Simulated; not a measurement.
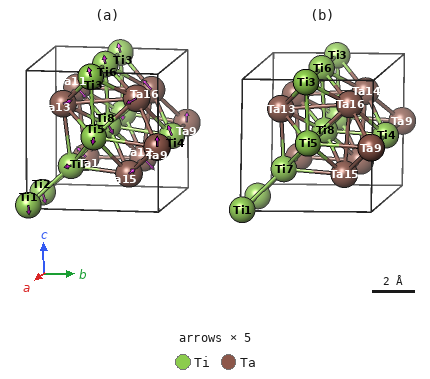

The structure of crystalline TaTi (a generated structure, set up in P1) (coarse preliminary run) before (left) and after (right) a relaxation, at one scale. The purple arrows give the displacements (the part carried along by the change of the cell is left out), 5 times their true length.

A ball-and-stick model of the cell of the calculation, reduced to other axes, seen slightly off an axis. Lengths and directions refer to the drawn axes.

Case: elements placed on the bcc lattice with unlike neighbours, relaxed further on a centred mesh.

Computed with DFT PBEsol, scalar-relativistic, plane waves, PAW.

Input file:
```yaml
crystal:
  lattice:
    - [6.7239429137, 0.0646928609, 0.0496812376]
    - [0.0646928609, 6.3753862741, 0.0013442262]
    - [0.0496812376, 0.0013442262, 6.4505918836]
  atoms:
    - { symbol: Ti, position: [0.0228381391, 0.9928195349, 0.0112962439] }
    - { symbol: Ti, position: [0.0305530546, 0.4997496882, 0.0086163146] }
    - { symbol: Ti, position: [0.9667938412, 0.9975551362, 0.4897519588] }
    - { symbol: Ti, position: [0.4660066698, 0.5034109998, 0.9918275555] }
    - { symbol: Ti, position: [0.5301865575, 0.9972860087, 0.5106812287] }
    - { symbol: Ti, position: [0.9724125895, 0.5040772124, 0.4895139862] }
    - { symbol: Ti, position: [0.2737395046, 0.7538732762, 0.282580166] }
    - { symbol: Ti, position: [0.5286701113, 0.5004150006, 0.510766358] }
    - { symbol: Ta, position: [0.4721021599, 0.0019216498, 0.9924123388] }
    - { symbol: Ta, position: [0.246790552, 0.2479492794, 0.2826203791] }
    - { symbol: Ta, position: [0.7516576634, 0.2509369319, 0.2166912184] }
    - { symbol: Ta, position: [0.2539365723, 0.2519036694, 0.7163978633] }
    - { symbol: Ta, position: [0.7207144414, 0.7472370111, 0.2233560194] }
    - { symbol: Ta, position: [0.7490477849, 0.2508898126, 0.7817858789] }
    - { symbol: Ta, position: [0.226845757, 0.7506007708, 0.7211114795] }
    - { symbol: Ta, position: [0.7747822227, 0.7469236793, 0.7804410874] }
  symmetry: { detect: false }
basis:
  ecutwfc: 420
kpoints:
  mp_grid: { grid: [3, 3, 3] }
hamiltonian:
  xc: pbesol
scf:
  occupations: { method: gaussian, width: 0.1 }
  lower_state_search: "off"
output:
  forces: true
  stress: true
  eigenvalues: true
relax:
  adjacent_minimum: "off"
  f_tol: 0.04
  max_steps: 25
  cell: { stress_tol: 0.3 }
```

Launched with:
```bash
dft run input.yaml --threads 4 --pin off --max-ram 9216MiB --backend cpu --events-out ev --progress --plain --runs-dir out
```

What changed between the two?

The run was cut off at its time limit before it had confirmed the relaxation, so the last structure need not be the relaxed one. The atom that moves furthest relative to the cell is Ta12 (0.17 Å along [−1 3 −3]). By element the largest moves are Ta 0.17 Å, Ti 0.12 Å. The drawn cell changes as follows: a 6.376 → 6.664 Å (+4.5 %), b 6.451 → 6.408 Å (−0.7 %), c 6.724 → 6.410 Å (−4.7 %), α 89.1° → 87.0°, β 88.9° → 89.9°; the volume changes by −1.1 %. Near-neighbour distances that change, for instance: Ta12–Ta14 3.415 → 3.001 Å, Ta10–Ta11 3.416 → 3.018 Å, Ti2–Ti4 3.799 → 3.412 Å, Ti1–Ta9 3.707 → 3.331 Å. The space group stays P1 (No. 1). The energy falls by 0.363 eV per cell of the calculation in 9 geometry steps. Largest force component: 0.45 eV/Å at the start, 0.056 eV/Å at the end. Pressure: −0.51 GPa at the start and 0.01 GPa at the end.

The PBEsol cell relaxation behind this (16 atoms in its input) was stopped at its time limit after 3.3 min of wall time on 4 threads of Arm Neoverse V2, with a peak memory of 1.1 GiB. The host was shared with other jobs. The program was a development build.
